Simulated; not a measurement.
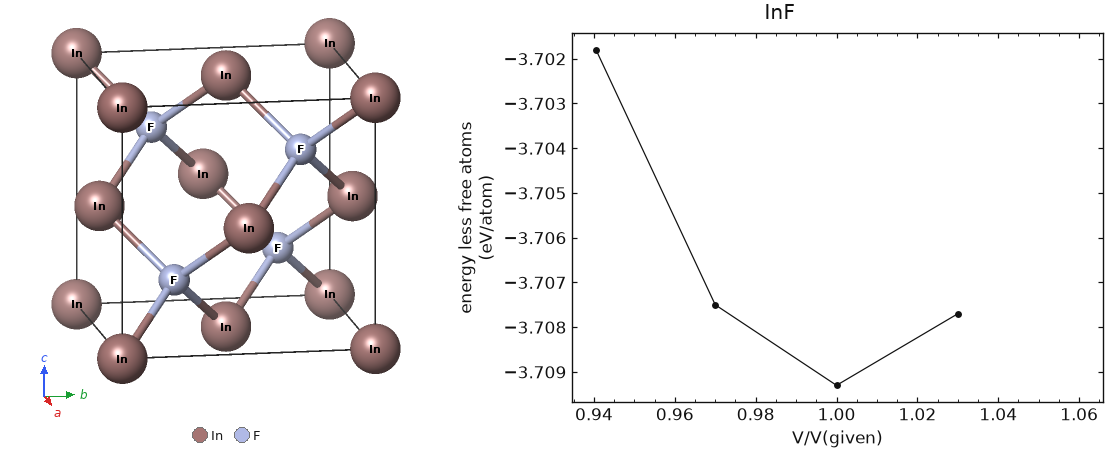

The figure shows the energy less free atoms against V/V(given) for InF, space group F-43m (No. 216) (cell built by us, not taken from a database). The conventional cell is drawn beside the plot.

Starting cell:
```cif
data_structure
_symmetry_space_group_name_H-M 'P 1'
_symmetry_Int_Tables_number 1
_cell_length_a 4.2490
_cell_length_b 4.2490
_cell_length_c 4.2490
_cell_angle_alpha 60.000
_cell_angle_beta 60.000
_cell_angle_gamma 60.000
_cell_volume 54.24
loop_
_atom_site_label
_atom_site_type_symbol
_atom_site_fract_x
_atom_site_fract_y
_atom_site_fract_z
_atom_site_occupancy
In1 In 0.00000 0.00000 0.00000 1
F1 F 0.25000 0.25000 0.25000 1
```

Calculation: periodic Kohn-Sham DFT of a crystal at fixed atoms, scaled to the stated factor times the given cell, energy less spherical unpolarised free atoms. Level: PBE.

method all-electron LAPW; relativity scalar; k mesh 13×13×13; occupations Fermi–Dirac; smearing width 0.05 eV; basis error target 0.5 (meV/atom); nucleus Gaussian.

V(given) is 27.12 Å³/atom.

The point at V/V(given) 1.060 is left out of the plot. What does the calculation give there?

```csv
V/V(given),energy less free atoms (eV/atom)
1.060,-3.7033
```

Time and hardware: 5 timed runs behind this (inputs of 2 atoms) took 23 to 35 s of wall time each (median 30 s), on one thread (processor not recorded). Launch command: `dft run input.yaml --threads 1 --pin off --max-ram 2048MiB --backend cpu --events-out ev --progress --plain --runs-dir out`. The program was a development build.
